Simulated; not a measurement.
System: GeBr₂, space group Fm-3m (No. 225) (cell built by us, not taken from a database).

Structure:
```yaml
crystal:
  lattice:
    - [0.00000, 3.44160, 3.44160]
    - [3.44160, 0.00000, 3.44160]
    - [3.44160, 3.44160, 0.00000]
  atoms:
    - { symbol: Ge, position: [0.00000, 0.00000, 0.00000] }
    - { symbol: Br, position: [0.25000, 0.25000, 0.25000] }
    - { symbol: Br, position: [0.75000, 0.75000, 0.75000] }
```

Method: elastic stress-strain coefficients at zero temperature from small strains of the given cell, Voigt order xx yy zz yz xz xy, Cartesian axes of the cell vectors; plane waves with PAW datasets, Γ-centred k mesh. Level: PBEsol, spin-orbit.

- wave cutoff: 420 eV
- k mesh: 8×8×8
- occupations: fixed
- ions: relaxed
- strain amplitude: 0.002

What does the calculation give for the stiffness matrix in Voigt order?

Its least eigenvalue is close to zero (1.0 GPa), so the crystal is at the edge of mechanical stability. Over all directions E runs from 3.0 to 87.8 GPa, a ratio of 30, a strong anisotropy; the crystal is close to a mechanical instability, so the softest values aren't well resolved. E is 87.8 GPa along x, y and z alike, and 3.0 GPa along the body diagonal x + y + z. The Hill averages are K = 41.3 GPa and G = 8.8 GPa, Poisson's ratio 0.40; K/G = 4.69.

Stiffness matrix C (GPa), Voigt order:
|  | xx | yy | zz | yz | xz | xy |
| --- | --- | --- | --- | --- | --- | --- |
| xx | 92.4 | 15.7 | 15.7 | 0.0 | 0.0 | 0.0 |
| yy | 15.7 | 92.4 | 15.7 | 0.0 | 0.0 | 0.0 |
| zz | 15.7 | 15.7 | 92.4 | 0.0 | 0.0 | 0.0 |
| yz | 0.0 | 0.0 | 0.0 | 1.0 | 0.0 | 0.0 |
| xz | 0.0 | 0.0 | 0.0 | 0.0 | 1.0 | 0.0 |
| xy | 0.0 | 0.0 | 0.0 | 0.0 | 0.0 | 1.0 |

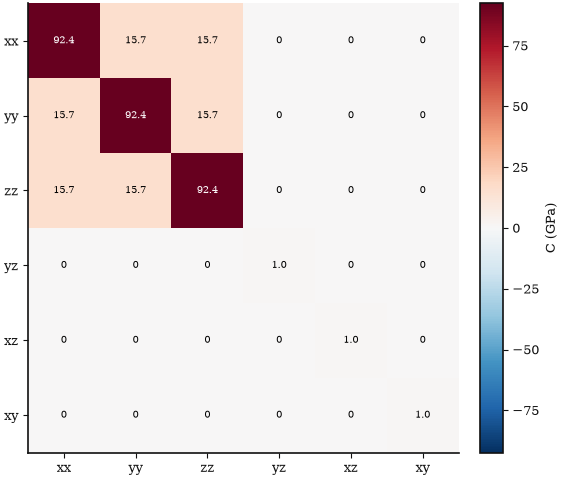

Caveats: cell is a saddle point at the zone centre.

Timing: the PBEsol elastic-constant run with spin-orbit coupling behind this (3 atoms in its input) took 4.4 min of wall time on one thread of AMD EPYC 7R43 (Zen 3), with a peak memory of 0.83 GiB. The command was `dft run input.yaml --threads 1 --pin off --max-ram 2560MiB --backend cpu --events-out ev --progress --plain --runs-dir out`. The host was shared, and the program was a development build.
